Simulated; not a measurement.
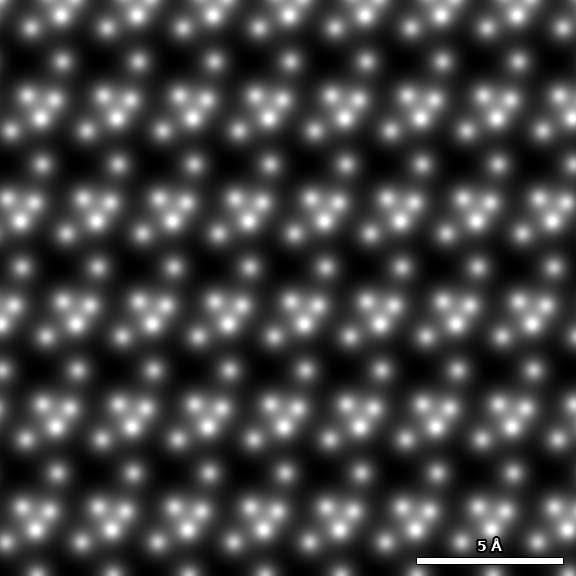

Projected-potential map of B4C. Computed as the sum of neutral-atom potentials (tabulated electron scattering factors, B = 0.5 Å²) projected along the beam and smoothed by 0.25 Å; brighter is more positive.

**Measure the repeat of the pattern.**

The pattern repeats on an oblique net of 2.6 × 3.6 Å with an angle of 101°.

**What is the plane group of the image?**

p1: translations alone.

**How many columns does the smallest repeating cell hold, and how many levels of brightness?**

5 columns in the primitive cell of 9.3 Å², with 2 levels of brightness (about 100, 80 % of the brightest, counted from the darkest point).

The crystal is B$_{4}$C (Cm, No. 8) seen along [110]. Structure used: coordinates from a relaxation with DFT PBE, scalar-relativistic, plane waves, PAW; the starting structure was generated, so it need not be a known form of this composition.

The PBE cell relaxation behind this (5 atoms in its input) took 5 min of wall time on one thread of Intel Xeon at 2.5 GHz (Skylake/Cascade Lake), with a peak memory of 0.66 GiB. The host was shared, so the time is rough. The program was a development build.
